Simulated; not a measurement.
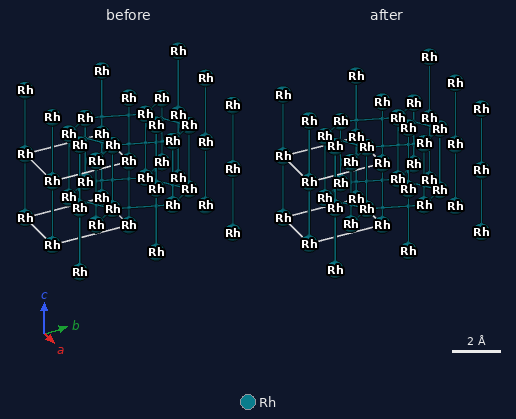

The structure of crystalline Rh (built on the omega_191 type) (coarse preliminary run) before (left) and after (right) a relaxation, at one scale.

The picture is a ball-and-stick view of the cell of the calculation, repeated 2 × 2 × 2 with one cell outlined, seen slightly off an axis.

Case: omega type (P6/mmm, No. 191).

Method: DFT r2SCAN, scalar-relativistic, plane waves, PAW. Settings: plane-wave cutoff 500 eV; k-point mesh 6 × 6 × 6; occupations gaussian; smearing width 0.1 eV; no spin polarisation; cell and atoms relaxed; force threshold 0.04 eV/Å; at most 70 steps.

**What changed between the two?**

Over 3 accepted moves (4 points after the start) the energy falls by 0.495 eV per cell of the calculation. All forces vanish by symmetry, so only the cell relaxes. Pressure: −23.99 GPa at the start and −0.08 GPa at the end. At 1 point the geometry stayed and the basis and grid were re-selected for the new cell (energy shift of 1.1 meV per cell of the calculation at most each time). No atom moves by more than 0.005 Å relative to the cell. The drawn cell changes as follows: a = b 4.490 → 4.288 Å (−4.5 %), c 2.752 → 2.660 Å (−3.3 %); the volume changes by −11.8 %. Near-neighbour distances that change, for instance: Rh–Rh 2.935 → 2.810 Å, Rh–Rh 2.592 → 2.475 Å, Rh–Rh 2.752 → 2.660 Å. The space group stays P6/mmm (No. 191).

Limits of the set-up: the k-point mesh may be coarse for a cell with partly filled bands.

The r2SCAN cell relaxation behind this (3 atoms in its input) took 39 s on one thread (processor not recorded). The program was a development build.
